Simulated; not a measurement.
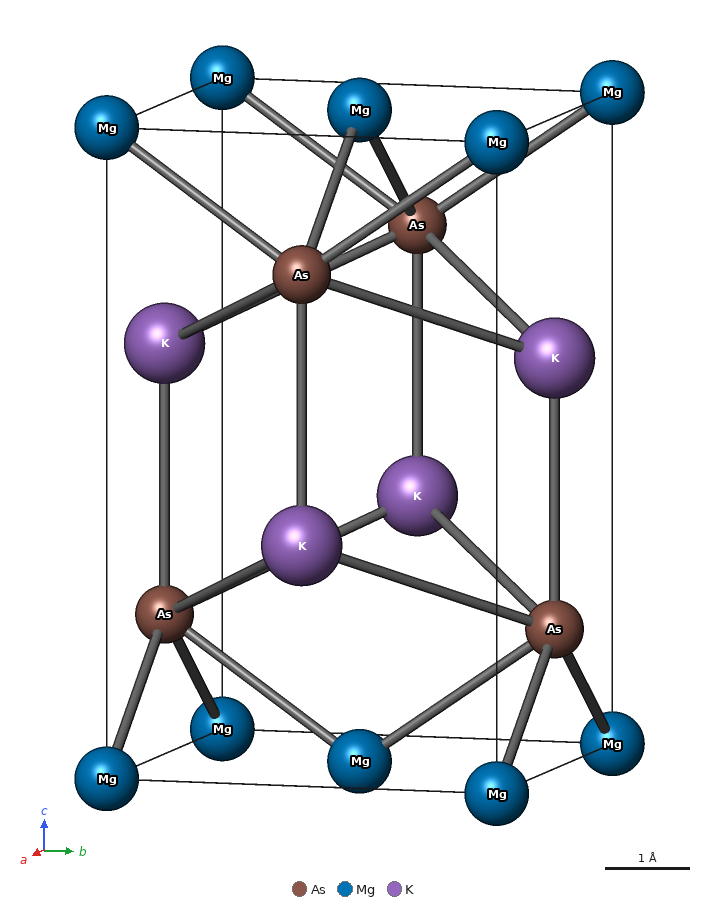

Ball-and-stick drawing of the structure, looking slightly off an axis. The wireframe shows the conventional unit cell. Cell: a = 4.84 Å, b = 4.84 Å, c = 7.82 Å, α = 90.00°, β = 90.00°, γ = 90.00°.

About the cell: it is a generated cell, made by putting these elements into a known structure type (the compound may or may not exist in this form), and it is unrelaxed. It was the input of a calculation with the program.

### What can be read from this drawing?

Its composition is KMgAs. Symmetry: P4/nmm (No. 129), primitive tetragonal lattice. Type of structure: PbFCl type. Content of the cell: 2 K, 2 Mg, 2 As (Z = 2). Each As atom has five K and four Mg (about 3.3 to 3.6 Å to K, 2.9 Å to Mg) around it. Mg is surrounded by four As in a tetrahedral arrangement at about 2.9 Å. About every K there are five As at about 3.3 to 3.6 Å. With all bonds counted the structure is a three-dimensional framework. Leaving out the bonds to K, what remains is MgAs layers parallel to (001).

Computational set-up: DFT, PAW plane waves, PBEsol, E_cut = 420 eV, a 5×5×4 grid in reciprocal space, Gaussian smearing of 0.034 eV, no spin polarisation.

### What is the electronic character?

A semiconductor at this level, with a gap of 0.72 eV on the k-mesh.

### State the Bader charges by element.

K +0.73 e; Mg +1.43 e; As -2.16 e.

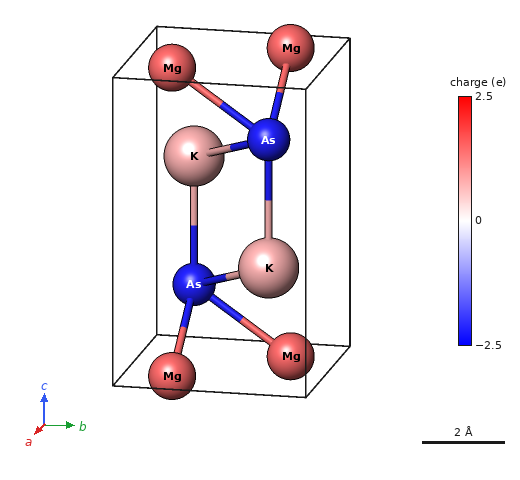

The atoms coloured by those charges. The run's cell of 6 atoms is drawn, so axes and origin can differ from the first picture.

### Does the calculation find this structure at rest?

No. The largest force is 1.18 eV/Å, on As. The pressure is -4.5 GPa, so the cell would contract.

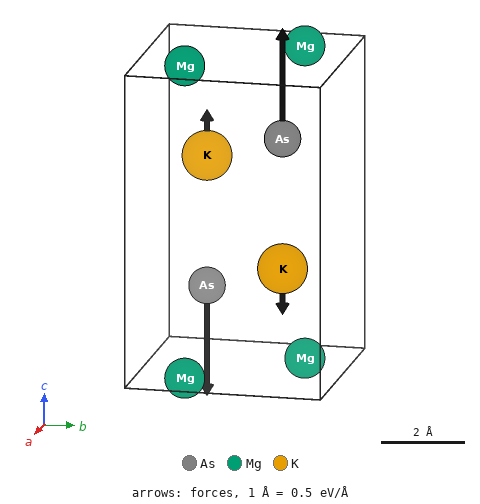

The forces as arrows. The run's cell of 6 atoms is drawn, so axes and origin can differ from the first picture.

Timing: the run behind this (6 atoms in its input) took 47 s (wall time) on one thread (processor not recorded). The program was a development build.
